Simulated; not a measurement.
**GaN: geometry relaxation (part 1 of 2)**

The run: geometry relaxation of GaN (10 atoms in the cell). Method and program: DFT, PBEsol, plane waves, PAW, no spin polarisation.

Some settings of this run were made unusual or wrong on purpose. Figures and captions count atoms from 1; the log counts them from 0 in places.

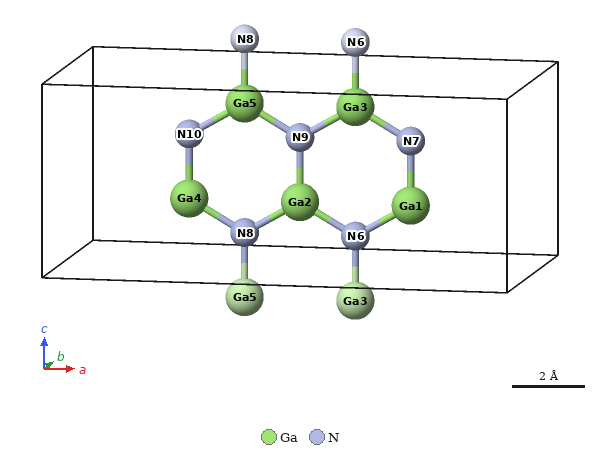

Fig. 1: The input geometry (ball-and-stick view of the cell of the calculation, with the vacuum cut short, seen slightly off an axis; neighbours outside the cell are drawn fainter; atoms are numbered from 1 in the order of the input). An atom can appear more than once, as a periodic image. Near neighbours in the periodic cell (some may lie outside the picture): Ga has 2 N at 1.84 Å; Ga has 3 N at 1.84 Å; N has 3 Ga at 1.84 Å; N has 2 Ga at 1.84 Å.

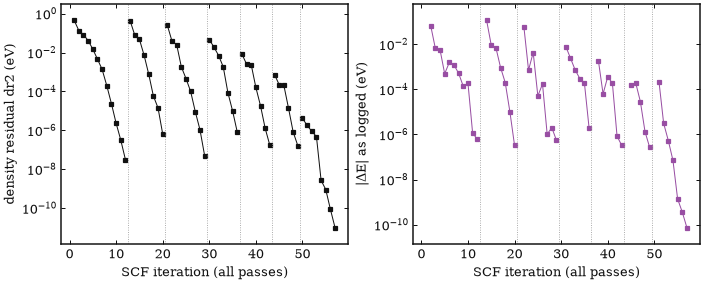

Fig. 2: Convergence of the self-consistent field: density residual dr2 and size of the energy change against the SCF iteration. The dotted lines part the SCF passes of the relaxation: geometry steps, rejected trials and re-solves on a re-selected basis. The 7 passes take 6 to 12 iterations each, 57 in all.

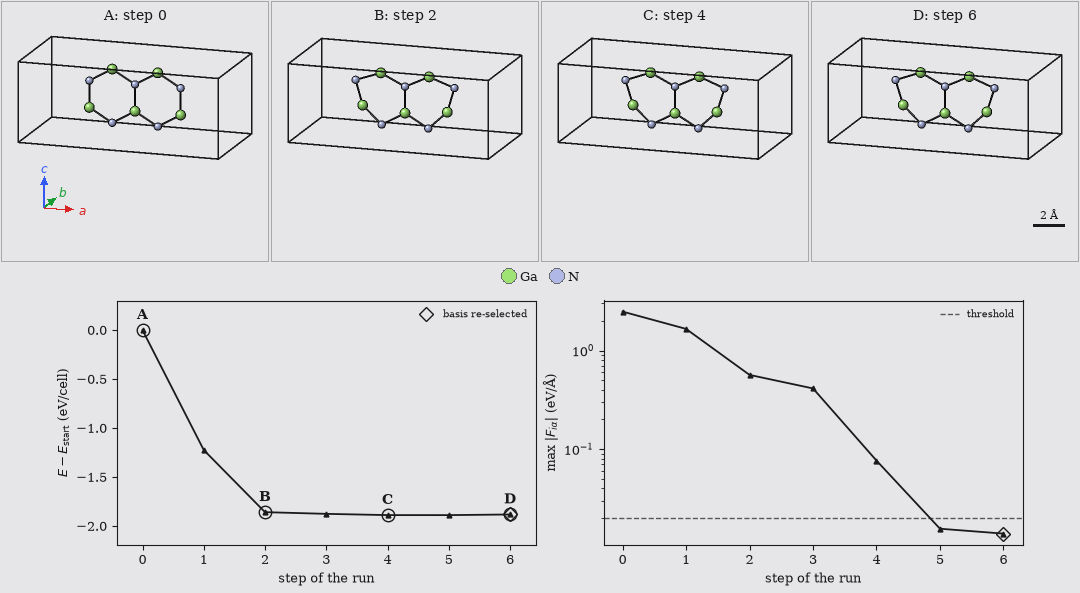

Fig. 3: Frames of the relaxation (ball-and-stick view of the cell of the calculation, with the vacuum cut short, seen slightly off an axis) above the curves, on which the letters mark them (the first geometry is step 0 here and step 1 in the log).

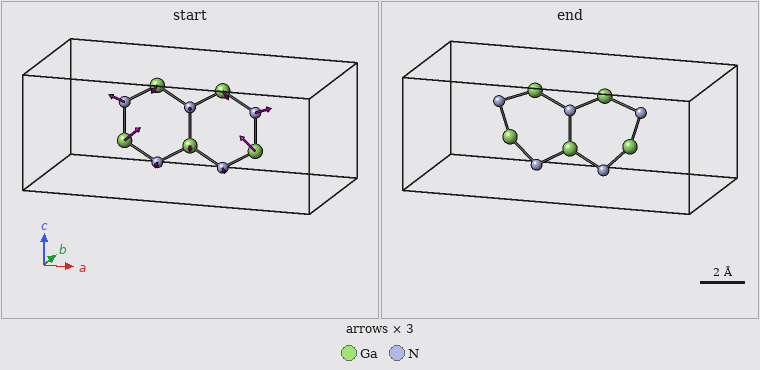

Fig. 4: Before (left) and after (right) the relaxation, at one scale (ball-and-stick view of the cell of the calculation, with the vacuum cut short, seen slightly off an axis). The pink arrows give the displacements (without the part carried along by the change of the cell), magnified 3 times. The largest moves relative to the cell, 0.35 Å, are those of Ga1 and Ga4. By element the largest moves are Ga 0.35 Å, N 0.29 Å. Along the periodic axis the drawn cell goes c 5.512 → 5.393 Å (−2.2 %). Distances before and after: Ga1–N7 1.837 → 1.744 Å, Ga1–N6 1.837 → 1.785 Å, Ga3–N9 1.837 → 1.885 Å, Ga3–N7 1.837 → 1.873 Å. Among the angles that change: N6–Ga1–N7 120.0° → 151.4°, Ga1–N7–Ga3 120.0° → 92.7°, N9–Ga5–N10 120.0° → 133.7°. After 5 geometry steps the energy has fallen by 1.888 eV per cell of the calculation. The largest force component goes from 2.5 to 0.014 eV/Å. A last SCF at the same geometry on a re-selected plane-wave basis shifts the energy by +6.5 meV per cell of the calculation. (Atoms are counted from 1 in the order of the input.)

These pictures come from the run below.

The input
```yaml
crystal:
  lattice:
    - [15.4, 0.0, 0.0]
    - [0.0, 9.3, 0.0]
    - [0.0, 0.0, 5.5123238391]
  atoms:
    - { symbol: Ga, position: [0.7066585489, 0.5, 0.3333333333] }
    - { symbol: Ga, position: [0.5, 0.5, 0.3333333333] }
    - { symbol: Ga, position: [0.6033292744, 0.5, 0.8333333333] }
    - { symbol: Ga, position: [0.2933414511, 0.5, 0.3333333333] }
    - { symbol: Ga, position: [0.3966707256, 0.5, 0.8333333333] }
    - { symbol: "N", position: [0.6033292744, 0.5, 0.1666666667] }
    - { symbol: "N", position: [0.7066585489, 0.5, 0.6666666667] }
    - { symbol: "N", position: [0.3966707256, 0.5, 0.1666666667] }
    - { symbol: "N", position: [0.5, 0.5, 0.6666666667] }
    - { symbol: "N", position: [0.2933414511, 0.5, 0.6666666667] }
basis:
  ecutwfc: 420
kpoints:
  mp_grid: { grid: [1, 1, 1] }
hamiltonian:
  xc: pbesol
scf:
  occupations: { method: gaussian, width: 0.05 }
  max_iter: 60
output:
  forces: true
  eigenvalues: true
  stress: true
relax:
  adjacent_minimum: "off"
  f_tol: 0.02
  max_steps: 45
  cell: { fix: [a, b, alpha, beta, gamma], stress_tol: 0.03 }
```

Launched with:
```bash
dft run input.yaml --threads 4 --pin off --max-ram 11264MiB --backend cpu --events-out ev --progress --plain --runs-dir out
```

What the program printed
```
The last accepted step is kept in [file] (removed where the run ends without a failure and the disk answers)
Engine: dft, x86_64-unknown-linux-gnu
Pseudopotentials: kind: paw
Pseudopotential: Ga, paw, valence charge 13, recommended cutoff 420 eV (normal), Ga.paw
Pseudopotential: N, paw, valence charge 5, recommended cutoff 420 eV (normal), N.paw
Functional definition: PBEsol
  exchange = pbesol_x
  correlation = pbesol_c
Crystal: 10 atoms, lattice volume = 789.475 Å³
Basis set: ecut = 420 eV, 15431 PW (Γ), exchange–correlation on 216×128×80 points (8 copies of the dense FFT grid, shifted against one another)
Bands: 55, of which v1, the nominal top of the filled ones, is band 45 counted from 1 (44 counted from 0)
Symmetry: 4 space group operations
Space group: Pmm2 (ITA 25), of the structure as read, at distance tolerance 9.2e-5 Å
k-points: 1
Non-local potential: Ga, projectors of the file, l = 0: 2, l = 1: 2, l = 2: 3, l = 3: 1
Non-local potential: N, projectors of the file, l = 0: 2, l = 1: 2, l = 2: 1
PAW form: soft (Blöchl's): semilocal exchange-correlation on the pseudo side does not see the compensation charge
PAW frozen core: Ga, regenerated for the run's functional, and the local potential with it (the file was generated under x = pbe(κ = 0.804, μ = 0.2195149727645171), c = pbe(β = 0.06672455060314922))
PAW frozen core: N, regenerated for the run's functional, and the local potential with it (the file was generated under x = pbe(κ = 0.804, μ = 0.2195149727645171), c = pbe(β = 0.06672455060314922))
PAW one-centre angular grid: Ga, 590 points (default); XC on 64 Gauss nodes
PAW one-centre angular grid: N, 110 points (default); XC on 64 Gauss nodes
Initial density: superposition of atomic densities (neutral atoms: chi_scale 0, normalization atom), corrected by the library's trained network
Initial wavefunctions: pseudopotential atomic-orbital guess
Functional: x = pbesol(κ = 0.804, μ = 0.12345679012345678), c = pbesol(β = 0.046)
SCF iter   1: F=—  HF=-20602.318088 eV  |F-HF|=—  |Δ(HF+E_count)|=         —  Δρ=7.27e-3  dr2=4.53e-1  ethr=1.77e-3  ⟨swp⟩=7.0  Hψ=238  notcnv=0
preconditioner: auto → LDOS  [insulator: Δε(μ)=0.090 eV  Ē_g=13.851 eV  σ=0.050 eV  W_gap=0.80  n_scr=94 (ndim 8)  ℏωp=12.5 eV  f_vac=0.733  D(μ)=20.16/eV (n_scr^D=130)  ε∞_Penn≈1.8  β→1.0]
SCF iter   2: F=—  HF=-20602.250738 eV  |F-HF|=—  |Δ(HF+E_count)|=   6.73e-2  Δρ=4.10e-3  dr2=1.34e-1  ethr=5.03e-4  ⟨swp⟩=2.0  Hψ=109  notcnv=0  defer=5
SCF iter   3: F=—  HF=-20602.257308 eV  |F-HF|=—  |Δ(HF+E_count)|=   6.57e-3  Δρ=2.63e-3  dr2=8.16e-2  ethr=1.49e-4  ⟨swp⟩=2.0  Hψ=100  notcnv=0  defer=5
SCF iter   4: F=—  HF=-20602.251563 eV  |F-HF|=—  |Δ(HF+E_count)|=   5.75e-3  Δρ=1.64e-3  dr2=4.12e-2  ethr=9.07e-5  ⟨swp⟩=2.0  Hψ=97  notcnv=0  defer=5
SCF iter   5: F=—  HF=-20602.252060 eV  |F-HF|=—  |Δ(HF+E_count)|=   4.97e-4  Δρ=9.87e-4  dr2=1.48e-2  ethr=4.58e-5  ⟨swp⟩=2.0  Hψ=64  notcnv=0  defer=5
SCF iter   6: F=—  HF=-20602.250492 eV  |F-HF|=—  |Δ(HF+E_count)|=   1.57e-3  Δρ=6.13e-4  dr2=4.57e-3  ethr=1.64e-5  ⟨swp⟩=2.0  Hψ=64  notcnv=0  defer=5
SCF iter   7: F=—  HF=-20602.251700 eV  |F-HF|=—  |Δ(HF+E_count)|=   1.21e-3  Δρ=3.70e-4  dr2=1.35e-3  ethr=5.08e-6  ⟨swp⟩=2.0  Hψ=96  notcnv=0  defer=5
SCF iter   8: F=—  HF=-20602.252216 eV  |F-HF|=—  |Δ(HF+E_count)|=   5.15e-4  Δρ=1.45e-4  dr2=1.97e-4  ethr=1.50e-6  ⟨swp⟩=2.0  Hψ=65  notcnv=0  defer=5
SCF iter   9: F=—  HF=-20602.252351 eV  |F-HF|=—  |Δ(HF+E_count)|=   1.35e-4  Δρ=5.42e-5  dr2=2.32e-5  ethr=2.19e-7  ⟨swp⟩=2.0  Hψ=61  notcnv=0  defer=5
SCF iter  10: F=—  HF=-20602.252540 eV  |F-HF|=—  |Δ(HF+E_count)|=   1.89e-4  Δρ=1.86e-5  dr2=2.32e-6  ethr=2.58e-8  ⟨swp⟩=2.0  Hψ=100  notcnv=0  defer=5
SCF iter  11: F=—  HF=-20602.252541 eV  |F-HF|=—  |Δ(HF+E_count)|=   1.15e-6  Δρ=6.37e-6  dr2=3.15e-7  ethr=2.58e-9  ⟨swp⟩=2.0  Hψ=95  notcnv=0  defer=5
SCF iter  12: F=-20602.252542 eV  HF=-20602.252542 eV  |F-HF|=1.91e-8  |Δ(HF+E_count)|=   6.18e-7  Δρ=2.24e-6  dr2=3.11e-8  ethr=1.11e-10  ⟨swp⟩=15.0  Hψ=268  notcnv=0
SCF 1 converged in 12 iterations: F = -20602.252542 eV  dr2 = 3.11e-8
  greatest PAW one-centre occupation: 0.996 electrons in one spin orbital (limit 2), on the Ga atom at site 0 (counted from 0), in its partial waves of l = 2
relax step   1: F+E_penalty+E_count = -20602.25254207 eV  Δ(F+E_penalty+E_count) = +0.000e0 eV  max|allowed force component| = 2.483e0 eV/Å  Δτ_max = 0.0000 Å  P = -0.647 GPa  Ω = 789.475 Å³  fix = [a, b, alpha, beta, gamma]  reactions: a +0.483, b -0.000 GPa  (12 SCF iters, dr2 threshold 1.00e-7 eV, accepted)
Crystal: 10 atoms, lattice volume = 775.782 Å³
Basis set: ecut = 420 eV, 15131 PW (Γ), exchange–correlation on 216×128×80 points (8 copies of the dense FFT grid, shifted against one another)
Initial density: handed on by an earlier stage of this run
Initial wavefunctions: those handed on with the density
iter 1 solved again at ethr=4.81e-4 eV; its pass at ethr=3.10e-3 eV (dr2=4.33e-1 eV) is discarded
SCF iter   1: F=—  HF=-20603.608866 eV  |F-HF|=—  |Δ(HF+E_count)|=         —  Δρ=8.58e-3  dr2=4.34e-1  ethr=4.81e-4  ⟨swp⟩=2.0  Hψ=286  notcnv=0
preconditioner: auto → Resta (q_TF=auto, 1.905 Å⁻¹)  ε∞=1.8  [insulator: Δε(μ)=0.692 eV  Ē_g=14.101 eV  σ=0.050 eV  W_gap=1.00  n_scr=94 (ndim 8)  ℏωp=12.6 eV  f_vac=0.732  D(μ)=0.00/eV (n_scr^D=0)  ε∞_Penn≈1.8  vacuum switching on, ρ_ref=1.4e-2 e/Å³]
SCF iter   2: F=—  HF=-20603.493296 eV  |F-HF|=—  |Δ(HF+E_count)|=   1.16e-1  Δρ=4.45e-3  dr2=7.93e-2  ethr=4.81e-4  ⟨swp⟩=3.0  Hψ=89  notcnv=0
SCF iter   3: F=—  HF=-20603.484182 eV  |F-HF|=—  |Δ(HF+E_count)|=   9.11e-3  Δρ=2.44e-3  dr2=4.80e-2  ethr=8.81e-5  ⟨swp⟩=3.0  Hψ=108  notcnv=0
SCF iter   4: F=—  HF=-20603.477198 eV  |F-HF|=—  |Δ(HF+E_count)|=   6.98e-3  Δρ=9.50e-4  dr2=7.34e-3  ethr=5.34e-5  ⟨swp⟩=2.0  Hψ=81  notcnv=0
SCF iter   5: F=—  HF=-20603.476270 eV  |F-HF|=—  |Δ(HF+E_count)|=   9.28e-4  Δρ=4.20e-4  dr2=7.71e-4  ethr=8.15e-6  ⟨swp⟩=2.0  Hψ=74  notcnv=0
SCF iter   6: F=—  HF=-20603.476469 eV  |F-HF|=—  |Δ(HF+E_count)|=   1.99e-4  Δρ=1.15e-4  dr2=5.82e-5  ethr=8.57e-7  ⟨swp⟩=2.0  Hψ=63  notcnv=0
SCF iter   7: F=—  HF=-20603.476479 eV  |F-HF|=—  |Δ(HF+E_count)|=   1.01e-5  Δρ=4.15e-5  dr2=1.41e-5  ethr=6.46e-8  ⟨swp⟩=2.0  Hψ=68  notcnv=0
SCF iter   8: F=-20603.476479 eV  HF=-20603.476479 eV  |F-HF|=3.14e-7  |Δ(HF+E_count)|=   3.27e-7  Δρ=1.26e-5  dr2=6.49e-7  ethr=1.11e-9  ⟨swp⟩=8.0  Hψ=277  notcnv=0
SCF 2 converged in 8 iterations: F = -20603.476479 eV  dr2 = 6.49e-7
  greatest PAW one-centre occupation: 0.996 electrons in one spin orbital (limit 2), on the Ga atom at site 3 (counted from 0), in its partial waves of l = 2
relax step   2: F+E_penalty+E_count = -20603.47647935 eV  Δ(F+E_penalty+E_count) = -1.224e0 eV  max|allowed force component| = 1.658e0 eV/Å  Δτ_max = 0.1760 Å  P = -0.462 GPa  Ω = 775.782 Å³  energy of the carried Pulay correction = +6.090e-3 eV  fix = [a, b, alpha, beta, gamma]  reactions: a -0.020, b +0.007 GPa  (8 SCF iters, dr2 threshold 1.00e-6 eV, accepted)
Crystal: 10 atoms, lattice volume = 770.553 Å³
Basis set: ecut = 420 eV, 15017 PW (Γ), exchange–correlation on 216×128×80 points (8 copies of the dense FFT grid, shifted against one another)
iter 1 solved again at ethr=2.79e-4 eV; its pass at ethr=3.10e-3 eV (dr2=2.51e-1 eV) is discarded
SCF iter   1: F=—  HF=-20604.174139 eV  |F-HF|=—  |Δ(HF+E_count)|=         —  Δρ=7.19e-3  dr2=2.51e-1  ethr=2.79e-4  ⟨swp⟩=2.0  Hψ=252  notcnv=0
preconditioner: auto → Resta (q_TF=auto, 1.908 Å⁻¹)  ε∞=1.8  [insulator: Δε(μ)=1.405 eV  Ē_g=14.263 eV  σ=0.050 eV  W_gap=1.00  n_scr=94 (ndim 8)  ℏωp=12.7 eV  f_vac=0.740  D(μ)=0.00/eV (n_scr^D=0)  ε∞_Penn≈1.8  vacuum switching on, ρ_ref=1.5e-2 e/Å³]
SCF iter   2: F=—  HF=-20604.113887 eV  |F-HF|=—  |Δ(HF+E_count)|=   6.03e-2  Δρ=3.55e-3  dr2=3.81e-2  ethr=2.79e-4  ⟨swp⟩=3.0  Hψ=83  notcnv=0
SCF iter   3: F=—  HF=-20604.114604 eV  |F-HF|=—  |Δ(HF+E_count)|=   7.17e-4  Δρ=1.78e-3  dr2=2.54e-2  ethr=4.23e-5  ⟨swp⟩=2.0  Hψ=110  notcnv=0
SCF iter   4: F=—  HF=-20604.110299 eV  |F-HF|=—  |Δ(HF+E_count)|=   4.30e-3  Δρ=5.74e-4  dr2=1.84e-3  ethr=2.83e-5  ⟨swp⟩=2.0  Hψ=81  notcnv=0  defer=2
SCF iter   5: F=—  HF=-20604.110351 eV  |F-HF|=—  |Δ(HF+E_count)|=   5.13e-5  Δρ=2.02e-4  dr2=4.58e-4  ethr=2.04e-6  ⟨swp⟩=2.0  Hψ=63  notcnv=0  defer=2
SCF iter   6: F=—  HF=-20604.110525 eV  |F-HF|=—  |Δ(HF+E_count)|=   1.74e-4  Δρ=1.02e-4  dr2=9.93e-5  ethr=5.09e-7  ⟨swp⟩=2.0  Hψ=65  notcnv=0  defer=2
SCF iter   7: F=—  HF=-20604.110524 eV  |F-HF|=—  |Δ(HF+E_count)|=   1.03e-6  Δρ=3.67e-5  dr2=8.98e-6  ethr=1.10e-7  ⟨swp⟩=2.0  Hψ=61  notcnv=0  defer=2
SCF iter   8: F=—  HF=-20604.110526 eV  |F-HF|=—  |Δ(HF+E_count)|=   2.02e-6  Δρ=1.16e-5  dr2=1.07e-6  ethr=9.98e-9  ⟨swp⟩=2.0  Hψ=75  notcnv=0  defer=2
SCF iter   9: F=-20604.110526 eV  HF=-20604.110526 eV  |F-HF|=4.95e-8  |Δ(HF+E_count)|=   5.41e-7  Δρ=3.22e-6  dr2=4.99e-8  ethr=1.11e-9  ⟨swp⟩=10.0  Hψ=278  notcnv=0
SCF 3 converged in 9 iterations: F = -20604.110526 eV  dr2 = 4.99e-8
relax step   3: F+E_penalty+E_count = -20604.11052648 eV  Δ(F+E_penalty+E_count) = -6.340e-1 eV  max|allowed force component| = 5.661e-1 eV/Å  Δτ_max = 0.1948 Å  P = -0.085 GPa  Ω = 770.553 Å³  energy of the carried Pulay correction = +8.444e-3 eV  fix = [a, b, alpha, beta, gamma]  reactions: a -0.005, b +0.011 GPa  (9 SCF iters, dr2 threshold 1.00e-6 eV, accepted)
Crystal: 10 atoms, lattice volume = 768.322 Å³
Basis set: ecut = 420 eV, 14993 PW (Γ), exchange–correlation on 216×128×80 points (8 copies of the dense FFT grid, shifted against one another)
iter 1 solved again at ethr=5.05e-5 eV; its pass at ethr=3.10e-3 eV (dr2=4.55e-2 eV) is discarded
SCF iter   1: F=—  HF=-20604.139109 eV  |F-HF|=—  |Δ(HF+E_count)|=         —  Δρ=2.91e-3  dr2=4.59e-2  ethr=5.05e-5  ⟨swp⟩=2.0  Hψ=217  notcnv=0
preconditioner: auto → Resta (q_TF=auto, 1.908 Å⁻¹)  ε∞=1.8  [insulator: Δε(μ)=1.622 eV  Ē_g=14.307 eV  σ=0.050 eV  W_gap=1.00  n_scr=94 (ndim 8)  ℏωp=12.7 eV  f_vac=0.739  D(μ)=0.00/eV (n_scr^D=0)  ε∞_Penn≈1.8  vacuum switching on, ρ_ref=1.5e-2 e/Å³]
SCF iter   2: F=—  HF=-20604.131160 eV  |F-HF|=—  |Δ(HF+E_count)|=   7.95e-3  Δρ=1.44e-3  dr2=1.90e-2  ethr=5.05e-5  ⟨swp⟩=2.0  Hψ=108  notcnv=0
SCF iter   3: F=—  HF=-20604.128721 eV  |F-HF|=—  |Δ(HF+E_count)|=   2.44e-3  Δρ=1.03e-3  dr2=7.00e-3  ethr=2.12e-5  ⟨swp⟩=2.0  Hψ=79  notcnv=0
SCF iter   4: F=—  HF=-20604.127985 eV  |F-HF|=—  |Δ(HF+E_count)|=   7.36e-4  Δρ=5.25e-4  dr2=1.81e-3  ethr=7.78e-6  ⟨swp⟩=2.0  Hψ=74  notcnv=0
SCF iter   5: F=—  HF=-20604.127681 eV  |F-HF|=—  |Δ(HF+E_count)|=   3.04e-4  Δρ=1.45e-4  dr2=8.50e-5  ethr=2.01e-6  ⟨swp⟩=2.0  Hψ=64  notcnv=0
SCF iter   6: F=—  HF=-20604.127868 eV  |F-HF|=—  |Δ(HF+E_count)|=   1.87e-4  Δρ=4.08e-5  dr2=9.97e-6  ethr=9.44e-8  ⟨swp⟩=2.0  Hψ=64  notcnv=0
SCF iter   7: F=-20604.127871 eV  HF=-20604.127870 eV  |F-HF|=5.71e-7  |Δ(HF+E_count)|=   1.91e-6  Δρ=1.38e-5  dr2=8.19e-7  ethr=1.11e-9  ⟨swp⟩=9.0  Hψ=288  notcnv=0
SCF 4 converged in 7 iterations: F = -20604.127871 eV  dr2 = 8.19e-7
relax step   4: F+E_penalty+E_count = -20604.12787064 eV  Δ(F+E_penalty+E_count) = -1.734e-2 eV  max|allowed force component| = 4.125e-1 eV/Å  Δτ_max = 0.0469 Å  P = +0.053 GPa  Ω = 768.322 Å³  energy of the carried Pulay correction = +9.454e-3 eV  fix = [a, b, alpha, beta, gamma]  reactions: a -0.079, b +0.012 GPa  (7 SCF iters, dr2 threshold 1.00e-6 eV, accepted)
Crystal: 10 atoms, lattice volume = 771.094 Å³
Basis set: ecut = 420 eV, 15025 PW (Γ), exchange–correlation on 216×128×80 points (8 copies of the dense FFT grid, shifted against one another)
iter 1 solved again at ethr=8.92e-6 eV; its pass at ethr=3.10e-3 eV (dr2=8.03e-3 eV) is discarded
```
